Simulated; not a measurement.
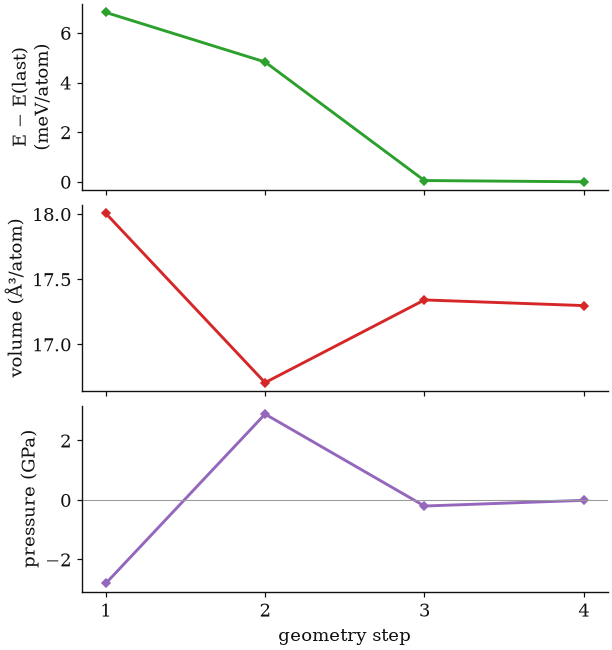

History of a geometry optimisation. The run: PbF$_{2}$ (Fm-3m, 3 atoms in the cell), by the program, DFT, r2SCAN, plane waves, PAW; cutoff 500 eV, 6×6×6 k-mesh, Fermi–Dirac smearing of 0.02 eV. Atoms and cell relax. A closing SCF on a freshly chosen basis isn't drawn.

The optimisation met its thresholds at geometry 4, counting the start as the first. The energy fell by about 6.8 meV/atom from the first step to the last. All forces vanish by symmetry, so only the cell moves. The volume shrinks from 18.0 to 17.3 Å³ per atom (−4 %), overshooting to 16.7 at step 2, as the pressure goes from −2.8 GPa to about 0 GPa.

The r2SCAN relaxation behind this took 22 s of wall time on 4 threads of Intel Xeon at 2.5 GHz (Skylake/Cascade Lake). Shared host; development build.
